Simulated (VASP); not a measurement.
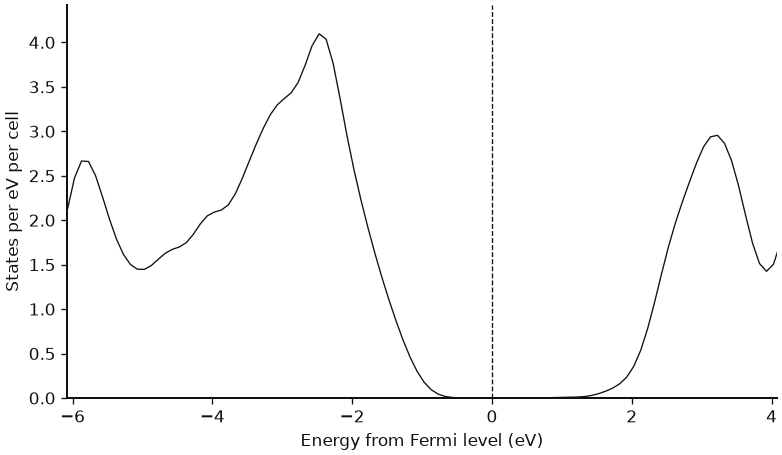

Density of states. Energies are counted from the Fermi level, put mid-gap where there is a gap. The DOS curve is built from the levels of the k mesh with Gaussians 0.55 eV wide, which also blur the band edges; ripples of that width can come from the mesh.

System: wurtzite ZnS, space group P6_3mc (No. 186), 4 atoms in the cell.

```xyz
4
Lattice="3.7850 0.0000 0.0000 -1.8925 3.2779 0.0000 0.0000 0.0000 6.2129" Properties=species:S:1:pos:R:3 pbc="T T T"
Zn    0.0000    2.1853    0.0025
Zn    1.8925    1.0926    3.1090
S     0.0000    2.1853    2.3273
S     1.8925    1.0926    5.4337
```

VASP 6.6.1; PBEsol, VASP PAW PBE potentials, release 64 (Zn, S), no spin polarisation, no spin-orbit coupling, 9×9×5 k mesh, 520 eV cutoff, Gaussian smearing of 0.03 eV.

Q: Metal or insulator, going by the density of states?

A: There is a gap; over the k points computed it is 2.15 eV (direct to within 0.02 eV).

Q: Where is the tallest peak of the filled states in the window?

A: Within the window shown, the tallest peak of the filled states lies 1.4 eV under the valence-band top, at about 4.1 states per eV and cell.

The PAW data sets were made with another functional. LDA, GGA and most meta-GGA functionals understate gaps. The usual form of ZnS is zincblende, though both occur.

Timing: the PBEsol band structure behind this (4 atoms in its input) took 4.2 min (wall time) on one MPI rank of Intel Xeon Platinum 8175M (Skylake/Cascade Lake). The command was `mpirun -np 1 vasp_std > vasp.out`. The host was shared with other jobs.
